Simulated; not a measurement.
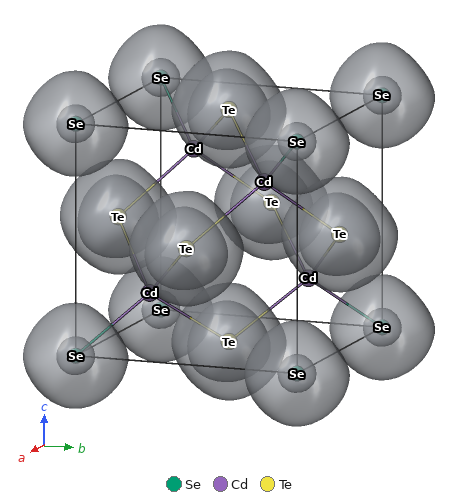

Figure 1: Cd4Te3Se. Isosurface of the electron localisation function at 0.6 (grey), seen slightly off an axis. Only the valence region is drawn (cores and ρ < 0.01 e/Å³ removed). Sticks mark near contacts.

Space group P-43m; started from the ordered alloy on zincblende lattice prototype, which need not be the ambient phase.

Theory: DFT, HSE06, plane waves, PAW.

In a PAW calculation such maps are meaningful between the atoms, not at the nuclei.

Input file:

```
crystal:
  lattice:
    - [6.4541432809, 0.0, 0.0]
    - [0.0, 6.4541432809, 0.0]
    - [0.0, 0.0, 6.4541432809]
  atoms:
    - { symbol: Se, position: [0.0, 0.0, 0.0] }
    - { symbol: Cd, position: [0.7590203984, 0.7590203984, 0.7590203984] }
    - { symbol: Te, position: [0.5, 0.5, 0.0] }
    - { symbol: Cd, position: [0.2409796016, 0.2409796016, 0.7590203984] }
    - { symbol: Te, position: [0.5, 0.0, 0.5] }
    - { symbol: Cd, position: [0.2409796016, 0.7590203984, 0.2409796016] }
    - { symbol: Te, position: [0.0, 0.5, 0.5] }
    - { symbol: Cd, position: [0.7590203984, 0.2409796016, 0.2409796016] }
kpoints:
  mp_grid: { grid: [2, 2, 2] }
  band_path:
    path: [[0.0, 0.0, 0.0], [0.0, 0.5, 0.0], [0.5, 0.5, 0.0], [0.5, 0.5, 0.5]]
    npoints: 1
hamiltonian:
  xc: hse06
scf:
  occupations: { method: fixed }
  n_extra_bands: 6
output:
  forces: true
  stress: true
  eigenvalues: true
  write_density: true
  write_potential: true
  elf: true
  volumetric_format: npy
```

Below, planes, directions and counts refer to the conventional cell (a = 6.45 Å, b = 6.45 Å, c = 6.45 Å, α = 90.00°, β = 90.00°, γ = 90.00°).

Q: Where are the electrons localised?

A: The surface consists of one region wrapped around Se (its valence shell) and three regions wrapped around Te (the valence shell of each), counted in one cell of 8 atoms. Regions shared between cells count once. Along the contacts the grid gives the following. Cd–Se (2.69 Å): the ELF is about 0.40 at the midpoint and 0.15 at its lowest between the atoms. Cd–Te (2.83 Å): the ELF peaks at about 0.70 in the valence shell of Te, 1.2 Å from its nucleus, and is about 0.50 at the midpoint.

Run time: the HSE06 single point behind this (8 atoms in its input) took 69 s on one NVIDIA H100 GPU, with 2 threads of AMD EPYC 7R13 (Zen 3). The host was shared with other jobs. The program was a development build.
